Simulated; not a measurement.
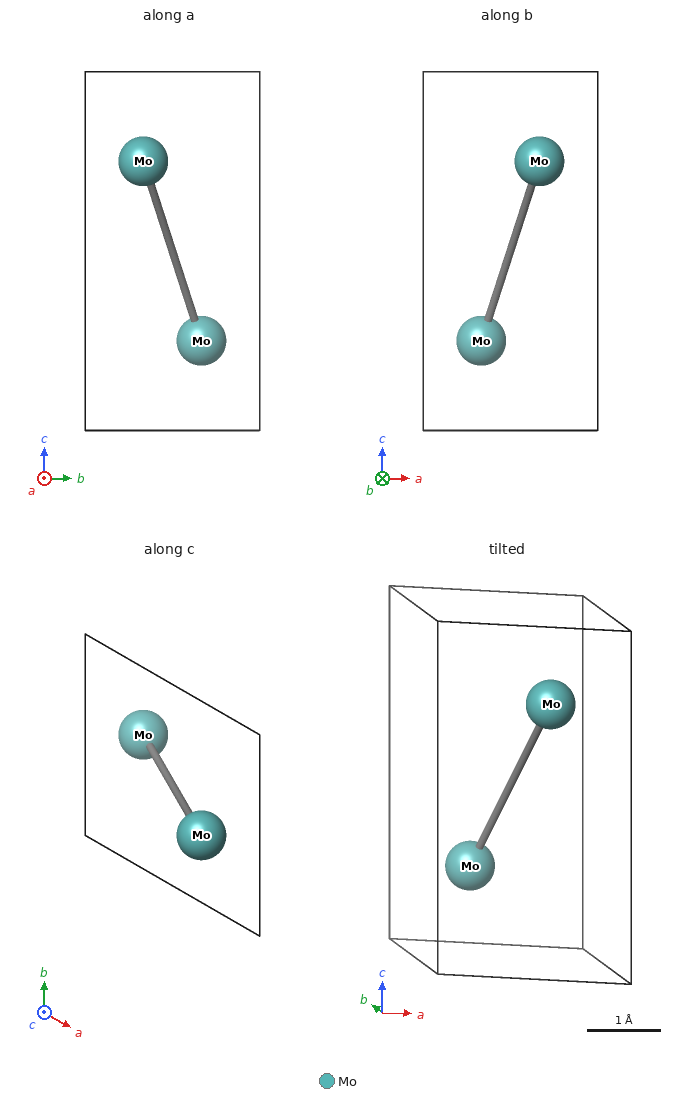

The crystal in a ball-and-stick representation, seen along the a axis, along the b axis, along the c axis and slightly off an axis. The conventional unit cell is outlined; an atom on or near a face, edge or corner is repeated at each equivalent position.

Lattice parameters: a = 2.791 Å, b = 2.791 Å, c = 4.974 Å, α = 90.00°, β = 90.00°, γ = 120.00°.

Question: Set out the cell and atoms as a table of Wyckoff sites.

Answer: Space group P6_3/mmc (No. 194).
```tsv
atom	site	x	y	z
Mo	2c	0.3333	0.6667	0.2500
```

The structure was taken from a structure type filled with this element by a generator (whether the element takes this form wasn't checked). Earlier steps of the study may have refined or changed the cell and positions. The program was used for an electronic-structure calculation on it.

Cost: the BLYP equation of state behind this (2 atoms in its input) took 1.1 s on 2 threads of Intel Xeon Platinum 8559C (Emerald Rapids). The host was shared with other jobs. The program was a development build.
